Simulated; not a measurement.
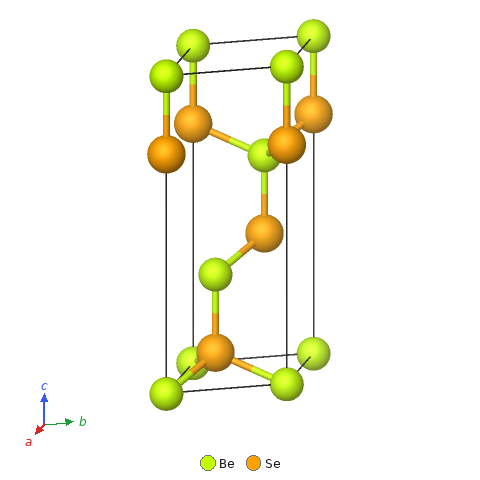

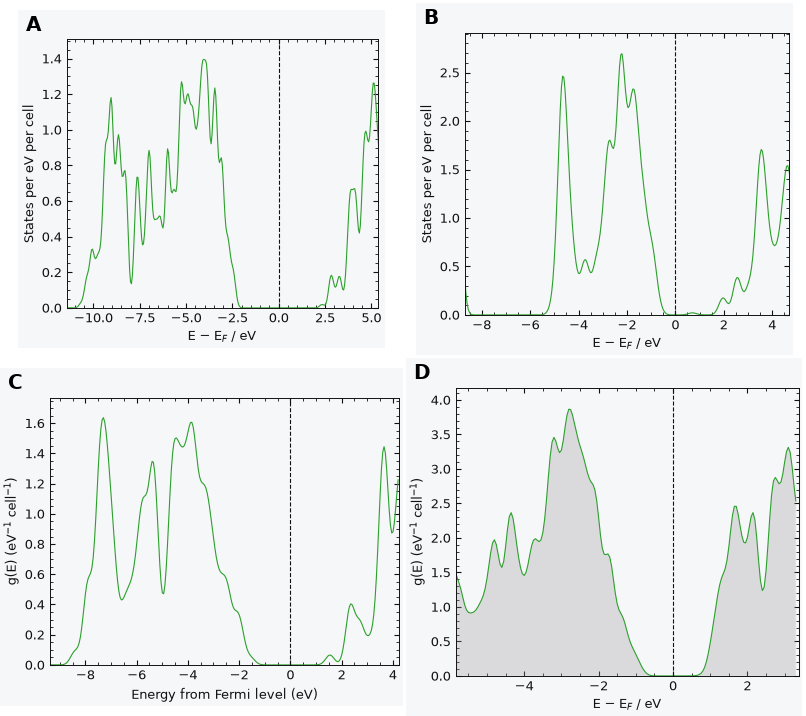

The first picture shows a structure, the second four computed total densities of states of different materials (energies from the Fermi level, put mid-gap where there is a gap; curves built from the levels of the k mesh are broadened by Gaussians of 0.3 to 0.4 eV). The structure was calculated with DFT, HSE06, plane waves, PAW, no spin polarisation.

### Which plot belongs to the structure shown?

C. The structure is BeSe, space group R3m, 2 atoms in the cell, zincblende type, epitaxial (111) strain −4.0%, and the calculation gives a gap of 3.1 eV. The others: A is AlN, space group Fm-3m (No. 225), 2 atoms in the cell, rocksalt type (PBE, gap 4.7 eV); B is CdSe, space group F-43m (No. 216), 2 atoms in the cell, zincblende type, hydrostatic strain +1.0% (HSE06, gap 1.4 eV); D is AlP, space group P6_3mc (No. 186), 4 atoms in the cell, wurtzite type, epitaxial (xy) strain −4.0% (PBE, gap 1.7 eV).

Timing: 4 timed runs behind this (inputs of 2 to 4 atoms) needed 0.57 to 34 s of wall time each, on 2 threads of AMD EPYC 7R13 (Zen 3), plus one NVIDIA H100 GPU for 2 of the runs. The hosts were shared, and the program was a development build.
